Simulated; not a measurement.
Input

```
crystal:
  lattice:
    - [2.8916000956, 0.0, 0.0]
    - [0.0, 2.8989264793, 0.0]
    - [0.0, 0.0, 23.8]
  atoms:
    - { symbol: Sc, position: [0.0, 0.5, 0.2941176471] }
  periodic: [true, true, false]
basis:
  ecutwfc: 420
kpoints:
  mp_grid: { grid: [20, 20, 1] }
hamiltonian:
  xc: pbe
scf:
  occupations: { method: gaussian, width: 0.1 }
output:
  forces: true
  stress: true
  eigenvalues: true
  write_density: true
  write_potential: true
  elf: true
  volumetric_format: npy
relax:
  adjacent_minimum: "off"
  f_tol: 0.01
  max_steps: 80
  cell: { stress_2d_tol: 0.02 }
```

Command:

```sh
dft run input.yaml --threads 1 --pin off --max-ram 2048MiB --backend cpu --events-out ev --progress --plain --runs-dir out
```

The fields are those of the relaxed geometry.

A structure generated by program, which may or may not match a known phase; computed without spin polarisation.

Theory: DFT PBE, scalar-relativistic, plane waves, PAW.

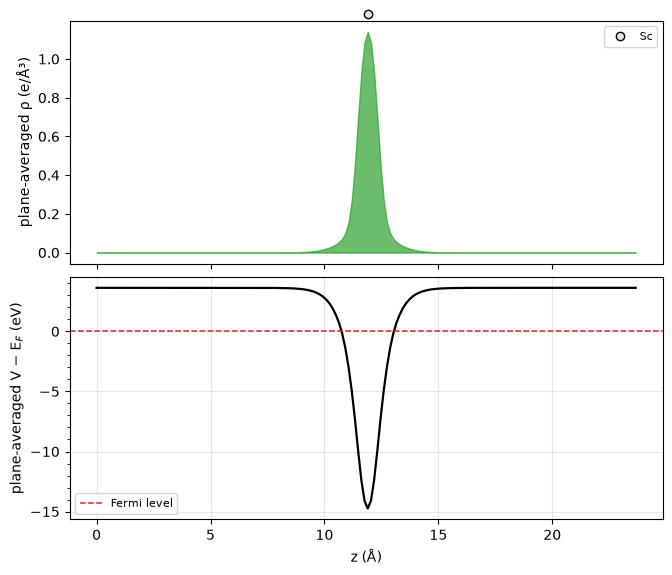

Sc. Plane average of the electrostatic potential energy of an electron and of the valence electron density across the slab. Circles mark the heights of the atoms.

Core electrons are frozen (PAW), and the valence fields are smoothed inside the atomic spheres.

Question: Read off the work function of this surface.

Answer: The potential is flat in the vacuum, 3.6 eV above the Fermi level; this is the work function, the same on both faces.

Question: How thick is the slab, and how wide the vacuum?

Answer: The outermost nuclei are 0.0 Å apart, in 1 atomic plane; the rest of the cell's height, 23.8 Å, is vacuum.

Timing: the PBE cell relaxation behind this took 74 s (wall time) on one thread of Arm Neoverse V2, with a peak memory of 0.58 GiB. The host was shared, and the program was a development build.
